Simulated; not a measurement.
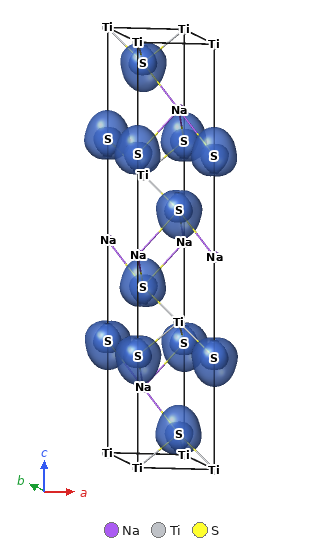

Figure. NaTiS$_{2}$. Isosurface of the electron localisation function at 0.8 (blue), seen slightly off an axis. Core shells and regions of very low density are left out. Sticks mark near contacts.

Space group R-3m; a generated structure, not necessarily the stable one; computed pressure about −3 GPa in this cell; spin-polarised.

Theory: DFT PBEsol, scalar-relativistic, plane waves, PAW.

Input file:

```
crystal:
  lattice:
    - [1.7819327776, 1.0287993688, 6.7014502497]
    - [-1.7819327776, 1.0287993688, 6.7014502497]
    - [0.0, -2.0575987377, 6.7014502497]
  atoms:
    - { symbol: Na, position: [0.5, 0.5, 0.5] }
    - { symbol: Ti, position: [0.0, 0.0, 0.0], spin: 0.62 }
    - { symbol: S, position: [0.2629390723, 0.2629390723, 0.2629390723] }
    - { symbol: S, position: [0.7370609277, 0.7370609277, 0.7370609277] }
basis:
  ecutwfc: 420
kpoints:
  mp_grid: { grid: [12, 12, 12] }
  band_path:
    path:
      - [[0.0, 0.0, 0.0], [0.5, 0.5, 0.5], [0.8176213, 0.1823787, 0.5]]
      - [[0.5, -0.1823787, 0.1823787], [0.5, 0.0, 0.0], [0.0, 0.0, 0.0], [0.34118935, -0.34118935, 0.0]]
      - [[0.65881065, 0.0, 0.34118935], [0.5, 0.0, 0.5], [0.0, 0.0, 0.0]]
    npoints: 14
hamiltonian:
  xc: pbesol
scf:
  occupations: { method: gaussian, width: 0.1 }
  n_extra_bands: 10
output:
  forces: true
  stress: true
  eigenvalues: true
  populations: true
  dos: { projected: true, de: 0.02, nscf_kmesh: { grid: [15, 15, 15] } }
  bader: true
  write_density: true
  write_potential: true
  elf: true
  volumetric_format: npy
magnetization:
  spin_polarized: true
```

Launched as:

```sh
dft run input.yaml --threads 1 --pin off --max-ram 2560MiB --backend cpu --events-out ev --progress --plain --runs-dir out
```

Below, planes, directions and counts refer to the conventional cell (a = 3.56 Å, b = 3.56 Å, c = 20.10 Å, α = 90.00°, β = 90.00°, γ = 120.00°).

Question: Where are the electrons localised?

Answer: At this value the surface marks out six regions wrapped around S (the valence shell of each), counted in one cell of 12 atoms. Any copies at cell faces, edges or corners count once.

Values along the shortest contacts:
Ti–S (2.50 Å): the ELF peaks at about 0.85 in the valence shell of S, 0.8 Å from its nucleus, and is about 0.45 at the midpoint. Na–S (2.82 Å): the ELF peaks at about 0.85 in the valence shell of S, 0.9 Å from its nucleus, and is about 0.45 at the midpoint.

Question: How much charge does the calculation move between the atoms?

Answer: Electrons move from Na and Ti towards S. Bader charges: Na +0.84, Ti +1.62 and S −1.23 e.

The PBEsol single point behind this (4 atoms in its input) needed 2.4 min on one thread of Arm Neoverse V1, with a peak memory of 0.79 GiB. The host was shared with other jobs. The program was a development build.
